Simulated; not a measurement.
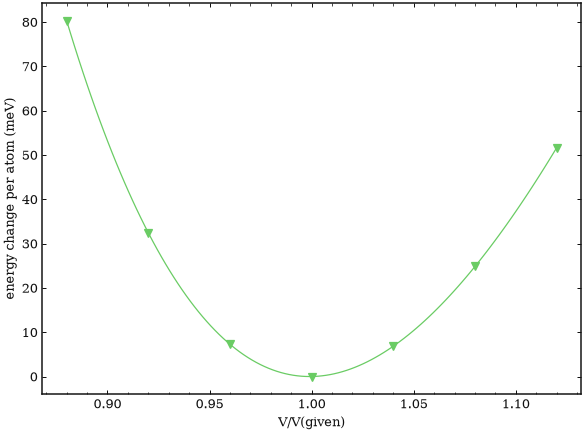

The figure shows the energy change per atom against V/V(given) for Ni, space group Fd-3m (No. 227).

Cell as given: a = 3.639 Å, b = 3.639 Å, c = 3.639 Å, α = 60.00°, β = 60.00°, γ = 60.00°; 2 atoms.

How it was computed, with an electronic-structure code: plane-wave DFT, scalar-relativistic PAW made under PBE with cores redone for the functional, no dispersion; the given relaxed cell is scaled uniformly, energy at zero smearing counts from the unscaled cell, pressure at the given Fermi-Dirac smearing is positive in compression. Level: revPBE, spin-polarised. The state reached is ferromagnetic.

| setting | value |
| --- | --- |
| wave cutoff | 420 eV |
| smearing width | 0.05 eV |
| k mesh | 12×12×12 |

V(given) is 17.03 Å³/atom.

How stiff is the solid, and where is its volume at rest?

A third-order Birch–Murnaghan fit gives V0 = 17.02 Å³/atom, B0 = 83 GPa and B′ = 4.9.

Note: search for a lower magnetic state is off.

The computed values:

| V/V(given) | energy change per atom (meV) |
| --- | --- |
| 0.88 | 80.32 |
| 0.92 | 32.47 |
| 0.96 | 7.28 |
| 1.00 | 0.00 |
| 1.04 | 6.86 |
| 1.08 | 24.88 |
| 1.12 | 51.64 |

Timing: 7 timed runs behind this (revPBE equation of state; inputs of 2 atoms) took 3.4 to 5.7 s of wall time each (median 4.7 s), on 2 threads of Arm Neoverse V1. The hosts were shared, so the times are rough. The program was a development build.
